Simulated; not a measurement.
```
CELL_PARAMETERS angstrom
3.34883 0.00000 0.00000
-1.67442 2.90018 0.00000
0.00000 0.00000 6.86679
ATOMIC_POSITIONS crystal
B 0.00000 0.00000 0.00000
C 0.66667 0.33333 0.00000
C 0.24045 0.00000 0.50000
C 0.75955 0.75955 0.50000
C 0.00000 0.24045 0.50000
C 0.33333 0.66667 0.00000
```

Space group P-62m; a structure generated by program, which may or may not match a known phase; computed without spin polarisation.

All numbers below come from an electronic-structure code, DFT PBE, scalar-relativistic, plane waves, PAW.

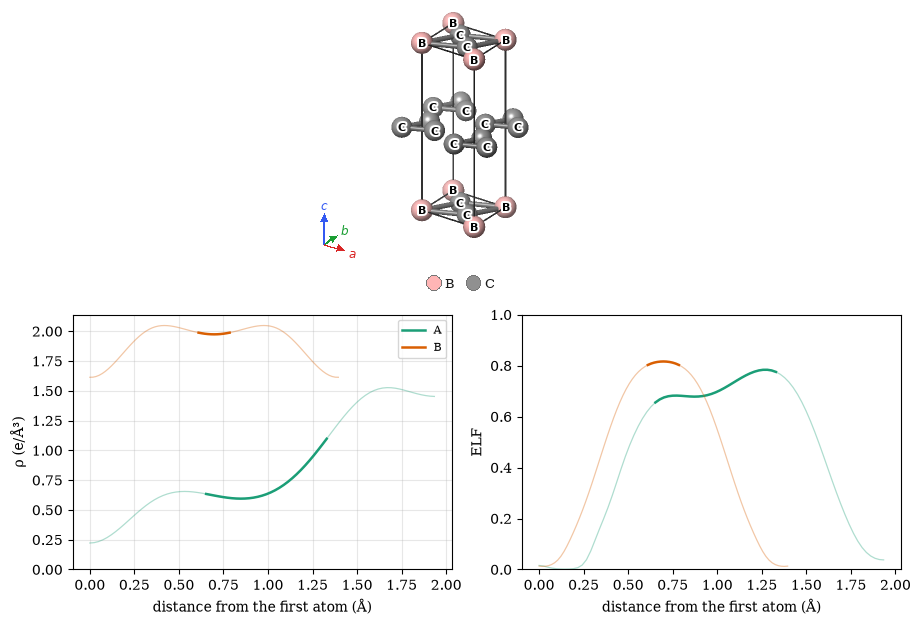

BC₅. Valence charge density (pseudo) and ELF along straight lines between neighbouring atoms. Thin, pale parts lie inside the atomic spheres. The structure is drawn too.

Core electrons are frozen (PAW), and the valence fields are smoothed inside the atomic spheres.

Which curve belongs to which contact (B–C and C–C)? The first atom named is at distance zero.

Answer. Curve A: B–C (1.93 Å): ρ at the midpoint is about 0.62 e/Å³; the ELF peaks at about 0.80 between the atoms. Curve B: C–C (1.39 Å): the density is about 2 e/Å³ at the midpoint; the ELF peaks at about 0.80 between the atoms.

Timing: the PBE cell relaxation behind this (6 atoms in its input) needed 1.8 min on one thread of Arm Neoverse V2, with a peak memory of 0.39 GiB. Command: `dft run input.yaml --threads 1 --pin off --max-ram 2560MiB --backend cpu --events-out ev --progress --plain --runs-dir out`. The host was shared, so the time is rough. The program was a development build.
